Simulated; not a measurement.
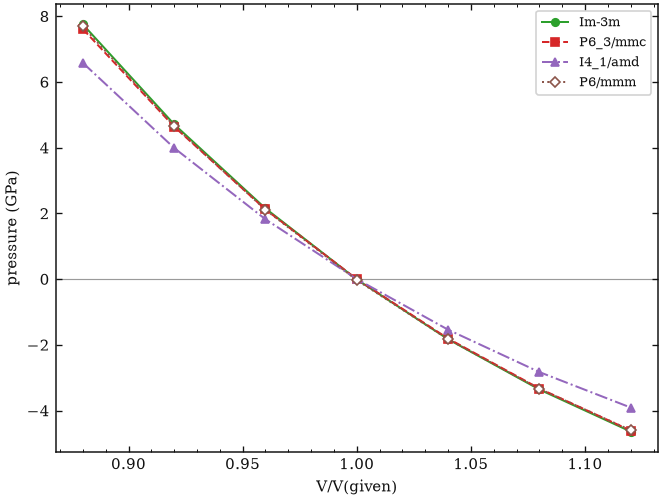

The figure shows the pressure against V/V(given), with one curve for each structure, for Sc.

How it was computed, with an electronic-structure code: plane-wave DFT, scalar-relativistic PAW made under PBE with cores redone for the functional, no dispersion; the given relaxed cell is scaled uniformly, energy at zero smearing counts from the unscaled cell, pressure at the given Fermi-Dirac smearing is positive in compression. Level: RPBE, no spin polarisation.

- wave cutoff: 420 eV
- smearing width: 0.1 eV

Settings that differ: Im-3m: k mesh 13×13×13; P6_3/mmc: k mesh 12×12×4; I4_1/amd: k mesh 13×13×9; P6/mmm: k mesh 8×8×11; V(given) differs: Im-3m 25.93 Å³/atom, P6_3/mmc 25.74 Å³/atom, I4_1/amd 25.87 Å³/atom, P6/mmm 25.55 Å³/atom.

Give the values behind the plot as a table.

Im-3m:
| V/V(given) | pressure (GPa) |
| --- | --- |
| 0.88 | 7.75 |
| 0.92 | 4.71 |
| 0.96 | 2.15 |
| 1.00 | −0.01 |
| 1.04 | −1.83 |
| 1.08 | −3.36 |
| 1.12 | −4.64 |

P6_3/mmc:
| V/V(given) | pressure (GPa) |
| --- | --- |
| 0.88 | 7.61 |
| 0.92 | 4.64 |
| 0.96 | 2.12 |
| 1.00 | 0.00 |
| 1.04 | −1.81 |
| 1.08 | −3.33 |
| 1.12 | −4.61 |

I4_1/amd:
| V/V(given) | pressure (GPa) |
| --- | --- |
| 0.88 | 6.58 |
| 0.92 | 3.99 |
| 0.96 | 1.82 |
| 1.00 | 0.00 |
| 1.04 | −1.54 |
| 1.08 | −2.83 |
| 1.12 | −3.91 |

P6/mmm:
| V/V(given) | pressure (GPa) |
| --- | --- |
| 0.88 | 7.69 |
| 0.92 | 4.66 |
| 0.96 | 2.11 |
| 1.00 | −0.03 |
| 1.04 | −1.83 |
| 1.08 | −3.34 |
| 1.12 | −4.60 |

Keep in mind: bonds stretch with the cell, so the curve is stiffer than the relaxed crystal (I4_1/amd).

Timing: 28 timed runs behind this (RPBE equation of state) needed 0.79 to 6.8 s of wall time each (median 3.8 s), on 2 threads of Arm Neoverse V1 (where recorded). Some hosts were shared with other jobs. The program was a development build.
